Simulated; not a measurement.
ThS$_{2}$ (Fm-3m, No. 225): the geometry given to an electronic-structure calculation, possibly off equilibrium; the starting structure was generated, so it need not be a known form of this composition.

```cif
data_structure
_symmetry_space_group_name_H-M 'P 1'
_symmetry_Int_Tables_number 1
_cell_length_a 6.6769
_cell_length_b 6.6769
_cell_length_c 6.6769
_cell_angle_alpha 90.000
_cell_angle_beta 90.000
_cell_angle_gamma 90.000
_cell_volume 297.66
loop_
_atom_site_label
_atom_site_type_symbol
_atom_site_fract_x
_atom_site_fract_y
_atom_site_fract_z
_atom_site_occupancy
Th1 Th 0.00000 0.00000 0.00000 1
S1 S 0.25000 0.75000 0.75000 1
S2 S 0.25000 0.25000 0.75000 1
Th2 Th 0.00000 0.50000 0.50000 1
S3 S 0.25000 0.25000 0.25000 1
S4 S 0.25000 0.75000 0.25000 1
Th3 Th 0.50000 0.00000 0.50000 1
S5 S 0.75000 0.75000 0.25000 1
S6 S 0.75000 0.25000 0.25000 1
Th4 Th 0.50000 0.50000 0.00000 1
S7 S 0.75000 0.25000 0.75000 1
S8 S 0.75000 0.75000 0.75000 1
```

> What will a HAADF-like image along [110] show? Simulated incoherent Z contrast: every atom adds Z^1.7 spread by a probe of 0.86 Å full width; channelling and multiple scattering are left out. The probe carries 15 % of its weight in a tail 2.5 times as wide. The display is stretched by a gamma of 0.8; percentages refer to the linear signal.

The columns repeat on a centred rectangular net of 4.72 × 6.68 Å (plane group c2mm). The brightest columns hold 1 Th per repeat; in falling brightness follow 1 S (about 5 %). Brightness is counted from the darkest point of the image. The closest visible columns (Th and S) are 1.67 Å apart in projection. Along the beam the structure repeats every 4.72 Å (by the cell; the image doesn't show it).

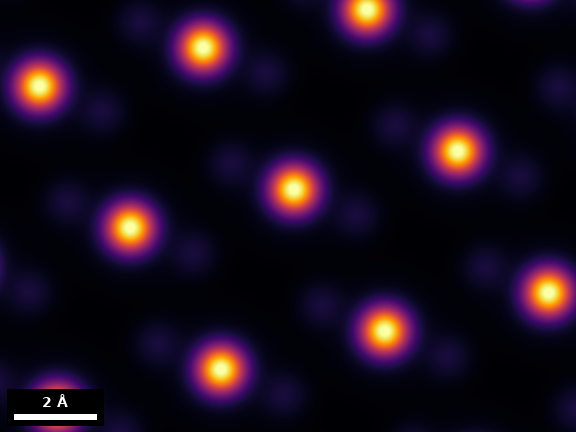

The simulated image.

Cost: the r2SCAN single point behind this (3 atoms in its input) took 24 s on 4 threads (processor not recorded). The program was a development build.
